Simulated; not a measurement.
**GW calculation, with input and output: ZnSe**

System: ZnSe (P6₃/mmc, 4 atoms in the cell).
Method: G0W0 on PBE, plane waves, PAW, no spin polarisation.

The structure was built on a prototype by a generator. The geometry comes from this level: r2SCAN. It belongs to a series of runs on one base structure; here: frequency model.

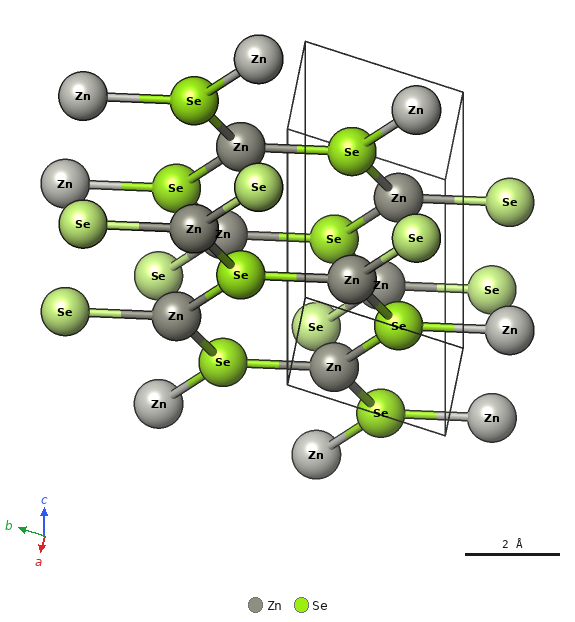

Figure 1. The structure as given in the input (ball-and-stick view of the cell of the calculation, repeated 2 × 2 × 1, seen at an oblique angle; neighbours outside the cell are drawn fainter). Near neighbours in the crystal (not all of them lie inside the picture): Zn has 3 Se at 2.40 Å; Se has 3 Zn at 2.40 Å.

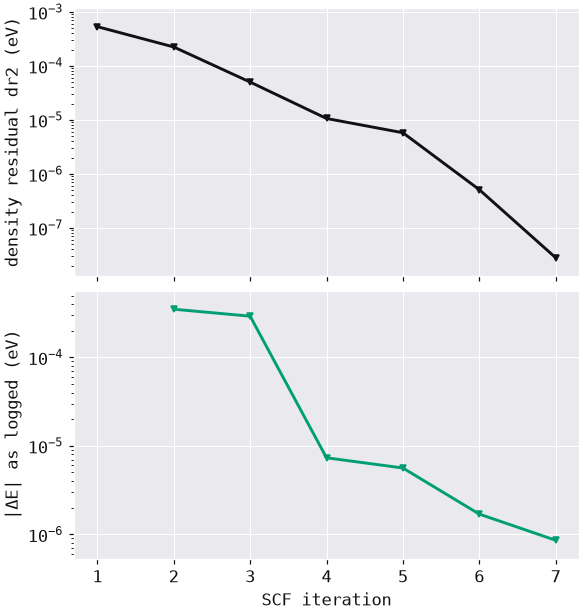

Figure 2. Convergence of the self-consistent field: density residual dr2 and size of the energy change against the SCF iteration. The residual falls at every step.

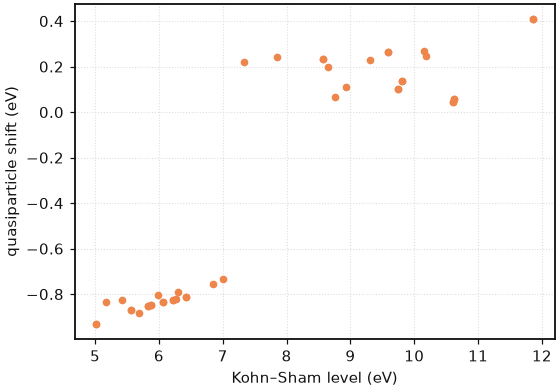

Figure 3. Quasiparticle corrections (linearised) against the Kohn–Sham levels, for the bands and k-points computed. On this mesh the gap goes from 0.34 to 1.29 eV.

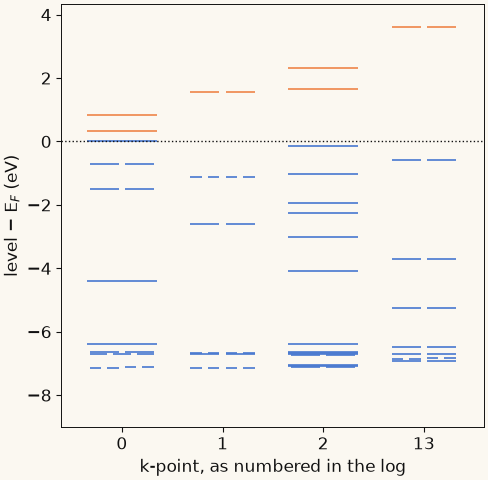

Figure 4. Kohn–Sham levels near the Fermi level (dotted) at the few k-points that the log prints; levels within 0.02 eV of each other stand side by side. Among these points the highest filled and lowest empty levels are 0.34 eV apart, which is the gap on the mesh.

These pictures come from the run below.

Input file
```yaml
crystal:
  lattice:
    - [4.1513888412, 0.0, 0.0]
    - [-2.0756944206, 3.5952081974, 0.0]
    - [0.0, 0.0, 6.1747441704]
  atoms:
    - { symbol: Zn, position: [0.3333333333, 0.6666666667, 0.25] }
    - { symbol: Zn, position: [0.6666666667, 0.3333333333, 0.75] }
    - { symbol: Se, position: [0.6666666667, 0.3333333333, 0.25] }
    - { symbol: Se, position: [0.3333333333, 0.6666666667, 0.75] }
kpoints:
  mp_grid: { grid: [6, 6, 2] }
hamiltonian:
  xc: pbe
scf:
  occupations: { method: fixed }
gw:
  n_empty_bands: 346
  ecut_chi: 140
  qp_bands: [v2, c2]
  qp_kpoints: band_edges
  screening: { model: godby_needs }
```

Command:
```bash
dft run input.yaml --threads 2 --pin off --max-ram 3686MiB --backend cpu --events-out ev --progress --plain --runs-dir out
```

What the program printed
```
Engine: dft, aarch64-unknown-linux-gnu
Pseudopotentials: kind: paw
Pseudopotential: Zn, paw, valence charge 12, recommended cutoff 420 eV (normal), Zn.paw
Pseudopotential: Se, paw, valence charge 16, recommended cutoff 420 eV (normal), Se.paw
Functional definition: PBE
  parameter kappa = 0.804
  parameter beta = 0.06672455060314922
  exchange = pbe_x(kappa = kappa, mu = beta*pi^2/3)
  correlation = pbe_c(beta = beta)
Crystal: 4 atoms, lattice volume = 92.159 Å³
Basis set: ecut = 420 eV, 1767 PW (Γ)
Bands: 34, of which v1, the nominal top of the filled ones, is band 28 counted from 1 (27 counted from 0)
Symmetry: 24 space group operations
Space group: P63/mmc (ITA 194), of the structure as read, at distance tolerance 4.5e-5 Å
k-points: 14 of 72
Non-local potential: Zn, projectors of the file, l = 0: 2, l = 1: 2, l = 2: 3, l = 3: 1
Non-local potential: Se, projectors of the file, l = 0: 2, l = 1: 2, l = 2: 3, l = 3: 1
PAW form: soft (Blöchl's): semilocal exchange-correlation on the pseudo side does not see the compensation charge
PAW one-centre angular grid: Zn, 590 points (default); XC on 64 Gauss nodes
PAW one-centre angular grid: Se, 590 points (default); XC on 64 Gauss nodes
Initial density: superposition of atomic densities (neutral atoms: chi_scale 0, normalization atom), corrected by the library's trained network
Initial wavefunctions: pseudopotential atomic-orbital guess
Functional: x = pbe(κ = 0.804, μ = 0.2195149727645171), c = pbe(β = 0.06672455060314922)
SCF iter   1: F=—  HF=-17578.292675 eV  |F-HF|=—  |Δ(HF+E_count)|=         —  Δρ=9.30e-4  dr2=5.30e-4  ethr=1.77e-3  ⟨swp⟩=5.0  Hψ=1757  notcnv=0  defer=54
preconditioner: auto → Resta (q_TF=auto, 2.511 Å⁻¹)  ε∞=5.4  [insulator: Δε(μ)=0.336 eV  Ē_g=11.035 eV  n_scr=22 (ndim 8)  ℏωp=23.2 eV  f_vac=0.118  ε∞_Penn≈5.4]
SCF iter   2: F=—  HF=-17578.293025 eV  |F-HF|=—  |Δ(HF+E_count)|=   3.50e-4  Δρ=5.17e-4  dr2=2.23e-4  ethr=9.46e-7  ⟨swp⟩=2.0  Hψ=1008  notcnv=0  defer=56
SCF iter   3: F=—  HF=-17578.293317 eV  |F-HF|=—  |Δ(HF+E_count)|=   2.92e-4  Δρ=2.10e-4  dr2=5.00e-5  ethr=3.99e-7  ⟨swp⟩=2.0  Hψ=871  notcnv=0  defer=56
SCF iter   4: F=—  HF=-17578.293324 eV  |F-HF|=—  |Δ(HF+E_count)|=   7.32e-6  Δρ=9.46e-5  dr2=1.06e-5  ethr=8.93e-8  ⟨swp⟩=2.0  Hψ=844  notcnv=0  defer=40
SCF iter   5: F=—  HF=-17578.293330 eV  |F-HF|=—  |Δ(HF+E_count)|=   5.61e-6  Δρ=9.12e-5  dr2=5.77e-6  ethr=1.90e-8  ⟨swp⟩=2.0  Hψ=843  notcnv=0  defer=44
SCF iter   6: F=—  HF=-17578.293328 eV  |F-HF|=—  |Δ(HF+E_count)|=   1.69e-6  Δρ=2.44e-5  dr2=5.11e-7  ethr=1.03e-8  ⟨swp⟩=2.0  Hψ=671  notcnv=0  defer=49
SCF iter   7: F=-17578.293329 eV  HF=-17578.293329 eV  |F-HF|=8.28e-8  |Δ(HF+E_count)|=   8.55e-7  Δρ=5.76e-6  dr2=2.81e-8  ethr=1.79e-10  ⟨swp⟩=6.8  Hψ=2113  notcnv=0
SCF 1 converged in 7 iterations: F = -17578.293329 eV  dr2 = 2.81e-8
  greatest PAW one-centre occupation: 1.000 electrons in one spin orbital (limit 2), on the Se atom at site 3 (counted from 0), in its partial waves of l = 2
NSCF: frozen V_eff on 14 k-points
G₀W₀ screening: q 1/14
G₀W₀ screening: q 2/14 (q-point 11)
G₀W₀ screening: q 3/14 (q-point 12)
G₀W₀ screening: q 4/14 (q-point 3)
G₀W₀ screening: q 5/14 (q-point 4)
G₀W₀ screening: q 6/14 (q-point 5)
G₀W₀ screening: q 7/14 (q-point 6)
G₀W₀ screening: q 8/14 (q-point 9)
G₀W₀ screening: q 9/14 (q-point 10)
G₀W₀ screening: q 10/14 (q-point 7)
G₀W₀ screening: q 11/14 (q-point 8)
G₀W₀ screening: q 12/14 (q-point 13)
G₀W₀ screening: q 13/14 (q-point 14)
G₀W₀ screening: q 14/14 (q-point 2)
G₀W₀ self-energy: k 1/11
G₀W₀ self-energy: k 2/11
G₀W₀ self-energy: k 3/11
G₀W₀ self-energy: k 4/11
G₀W₀ self-energy: k 5/11
G₀W₀ self-energy: k 6/11
G₀W₀ self-energy: k 7/11
G₀W₀ self-energy: k 8/11
G₀W₀ self-energy: k 9/11
G₀W₀ self-energy: k 10/11
G₀W₀ self-energy: k 11/11
SCF converged after 7 iterations
Free energy (F): -17578.293329 eV
Harris-Foulkes:  -17578.293329 eV  (|F-HF|=8.28e-8)
Internal energy: -17578.293329 eV  (E = F + TS)
E sigma→0 (E₀):  -17578.293329 eV
Fermi energy:    7.000089 eV
--- Per-component energies (eV) ---
  E_band       = -769.820922
  E_kinetic    = 499.938048
  E_local      = -8822.162606  (includes V_loc(G=0)·N_el)
  E_nonlocal   = 37.794993
  E_hartree    = 4086.248356
  E_xc         = -482.323470
  E_vxc        = -299.663662  (∫ρ·V_xc dr)
  E_paw        = -7479.843932  (= ΣΔE_a)
  E_vpaw       = -358.229528  (= ΣTr[D̂ρ^β])
  E_aug_tail   = -0.001861  (compensation charges beyond the density's cutoff)
  E_ewald      = -5417.942857
  E_smearing   = -0.000000  (= −TS)
  E_closure    = -0.000000  (closes the sum)
  Σ components = -17578.293329   (vs F -17578.293329, Δ=0.00e0)
--- Band table (eV; the first three rows and the last of 14) ---
  k-point 0: bands = ["-40.1366", "-40.1366", "-40.1366", "-40.1366", "-40.0563", "-40.0563", "-40.0560", "-40.0560", "-40.0356", "-40.0356", "-6.5435", "-5.6855", "-0.1401", "-0.1401", "-0.1205", "-0.1205", "0.2835", "0.2869", "0.2869", "0.3589", "0.3589", "0.6046", "2.6103", "5.4858", "5.4858", "6.2932", "6.2932", "7.0001", "7.3366", "7.8423", "11.9424", "11.9424", "13.2407", "13.2407"]
  k-point 1: bands = ["-40.1366", "-40.1366", "-40.1366", "-40.1366", "-40.0562", "-40.0562", "-40.0562", "-40.0562", "-40.0356", "-40.0356", "-6.1423", "-6.1423", "-0.1364", "-0.1364", "-0.1364", "-0.1364", "0.3001", "0.3001", "0.3278", "0.3278", "0.3278", "0.3278", "4.3981", "4.3981", "5.8784", "5.8784", "5.8784", "5.8784", "8.5672", "8.5672", "12.3043", "12.3043", "12.3043", "12.3043"]
  k-point 2: bands = ["-40.1366", "-40.1366", "-40.1365", "-40.1365", "-40.0564", "-40.0563", "-40.0560", "-40.0560", "-40.0356", "-40.0355", "-6.3925", "-5.6088", "-0.1250", "-0.1109", "-0.0874", "-0.0640", "0.2651", "0.2790", "0.2953", "0.3162", "0.3616", "0.5988", "2.9077", "3.9845", "4.7575", "5.0584", "5.9892", "6.8436", "8.6551", "9.3076", "11.6398", "12.8200", "13.1377", "13.4160"]
  k-point 13: bands = ["-40.1366", "-40.1366", "-40.1365", "-40.1365", "-40.0562", "-40.0562", "-40.0562", "-40.0562", "-40.0354", "-40.0354", "-5.5353", "-5.5353", "0.0727", "0.0727", "0.1536", "0.1536", "0.1581", "0.1581", "0.2869", "0.2869", "0.5193", "0.5193", "1.7387", "1.7387", "3.2858", "3.2858", "6.4308", "6.4308", "10.6006", "10.6006", "12.5814", "12.5814", "13.5529", "13.5529"]
--- G₀W₀: ω_p = 28.9456 eV, 72 q-points, 346 empty bands' worth ---
  eigenvalues of the whole cell's RPA ε∞ on this k-mesh (on a slab, of 1 + 4πα/V) = 9.5239, 9.5239, 13.8515; static W/v taken at q = 0 is 0.080643
  GN-PPA: 2405408/8613421 pairs with Re ω̃² < 0 across q-mesh
  bands read: the sum over 374 bands ends inside a degenerate multiplet in 1 slot, whose members it reads at an even weight; the widest, k=0: bands 374 to 375 (counted from 1) at 1/2 each
  gw.qp_kpoints: band_edges: 11 of 14 stored k-points solved, in 1 pass; an edge of the gap read off the rows below is read off those points alone
    valence top: of the k-points left out ik 8 came nearest to being solved in a further pass, in band 28 (counted from 1, as in the quasiparticle table): it holds the edge there only if its correction is more favourable than any solved in that band by at least 0.529 eV; those differ by 0.194 eV
    conduction bottom: of the k-points left out ik 8 came nearest to being solved in a further pass, in band 29 (counted from 1, as in the quasiparticle table): it holds the edge there only if its correction is more favourable than any solved in that band by at least 2.296 eV; those differ by 0.362 eV
    ik  band        ε_KS         Σx   Σc(E_QP)       V_xc       Z   E_QP_lin       E_QP  E_QP is
     0    27      6.2932   -21.9070     2.1268   -18.9933  0.7882     5.5028     5.5062  root
     0    28      7.0001   -17.7971     1.8244   -15.2438  0.7852     6.2681     6.2712  root
     0    29      7.3366    -9.7771    -3.6853   -13.6836  0.8070     7.5579     7.5577  root
     0    30      7.8423   -10.2751    -3.7421   -14.2596  0.8097     8.0850     8.0846  root
     1    27      5.8784   -21.8024     2.3043   -18.6557  0.7873     5.0315     5.0361  root
     1    28      5.8784   -21.8024     2.3043   -18.6557  0.7873     5.0315     5.0361  root
     1    29      8.5672    -9.7822    -3.9031   -13.9164  0.8048     8.7986     8.7983  root
     1    30      8.5672    -9.7822    -3.9031   -13.9164  0.8048     8.7986     8.7983  root
     2    27      5.9892   -21.0811     2.1284   -18.1527  0.7878     5.1855     5.1892  root
     2    28      6.8436   -17.9787     1.8981   -15.3296  0.7849     6.0892     6.0926  root
     2    29      8.6551   -10.2604    -3.7474   -14.2046  0.8037     8.8521     8.8519  root
     2    30      9.3076   -11.1324    -3.7604   -15.1218  0.8035     9.5369     9.5366  root
     3    27      5.5652   -19.5116     2.3227   -16.3263  0.7837     4.6976     4.7025  root
     3    28      5.5652   -19.5116     2.3227   -16.3263  0.7837     4.6976     4.7025  root
     3    29      9.5847    -9.7391    -4.1272   -14.1284  0.8025     9.8472     9.8467  root
     3    30      9.5847    -9.7391    -4.1272   -14.1284  0.8025     9.8472     9.8467  root
     4    27      5.4257   -19.6481     2.1533   -16.6717  0.7867     4.5982     4.6026  root
     4    28      6.2735   -18.1349     2.0969   -15.2212  0.7838     5.4526     5.4567  root
     4    29      8.9314    -8.4614    -3.8667   -12.4389  0.8093     9.0422     9.0421  root
     4    30     10.1514    -9.8265    -4.1301   -14.2235  0.8037    10.4186    10.4182  root
     5    27      5.8309   -19.1258     2.3034   -15.9758  0.7829     4.9794     4.9842  root
     5    28      5.8309   -19.1258     2.3034   -15.9758  0.7829     4.9794     4.9842  root
     5    29      9.8070    -8.3372    -4.0559   -12.5286  0.8083     9.9427     9.9426  root
     5    30      9.8070    -8.3372    -4.0559   -12.5286  0.8083     9.9427     9.9426  root
     6    27      5.1661   -18.9435     2.1517   -15.9616  0.7862     4.3310     4.3359  root
     6    28      5.6876   -18.1347     2.2906   -14.9679  0.7835     4.8049     4.8114  root
     6    29      8.7597    -8.3098    -3.7819   -12.1582  0.8110     8.8261     8.8261  root
     6    30     10.1794    -9.5412    -4.1164   -13.9012  0.8052    10.4238    10.4230  root
     7    27      6.0624   -19.3890     2.2716   -16.2877  0.7832     5.2279     5.2327  root
     7    28      6.0624   -19.3890     2.2716   -16.2877  0.7832     5.2279     5.2327  root
     7    29      9.7488    -8.7196    -3.9213   -12.7434  0.8093     9.8514     9.8513  root
     7    30      9.7488    -8.7196    -3.9213   -12.7434  0.8093     9.8514     9.8513  root
    11    27      6.2160   -19.6508     2.2617   -16.5673  0.7833     5.3895     5.3942  root
    11    28      6.2160   -19.6508     2.2617   -16.5673  0.7833     5.3895     5.3942  root
    11    29     10.6167    -7.3495    -4.1197   -11.5265  0.8085    10.6741    10.6741  root
    11    30     10.6167    -7.3495    -4.1197   -11.5265  0.8085    10.6741    10.6741  root
    12    27      5.0224   -18.0274     2.5311   -14.5736  0.7792     4.0920     4.0997  root
    12    28      5.0224   -18.0274     2.5311   -14.5736  0.7792     4.0920     4.0997  root
    12    29     11.8556    -9.9519    -4.7266   -15.0832  0.7950    12.2648    12.2604  root
    12    30     11.8556    -9.9519    -4.7266   -15.0832  0.7950    12.2648    12.2604  root
    13    27      6.4308   -20.0010     2.2547   -16.9368  0.7832     5.6170     5.6213  root
    13    28      6.4308   -20.0010     2.2547   -16.9368  0.7832     5.6170     5.6213  root
    13    29     10.6006    -6.4230    -4.2066   -10.6728  0.8092    10.6438    10.6438  root
    13    30     10.6006    -6.4230    -4.2066   -10.6728  0.8092    10.6438    10.6438  root
```

Summary

- outcome: converged
- space group (tolerance 0.01 Å): P6₃/mmc (194)
- electrons treated: 56
- free energy: −17578.2933 eV
- Fermi energy: 7.000 eV
- gap on the k-point mesh: 0.34 eV
- quasiparticle gap on the mesh: 1.29 eV
- hardware: 2 threads of Arm Neoverse V1, 24 GiB of memory available, shared host
- wall time: 5.5 min (CPU time 11 min)
- peak memory: 1.3 GiB

Notes

The GW levels are not extrapolated in basis or mesh.
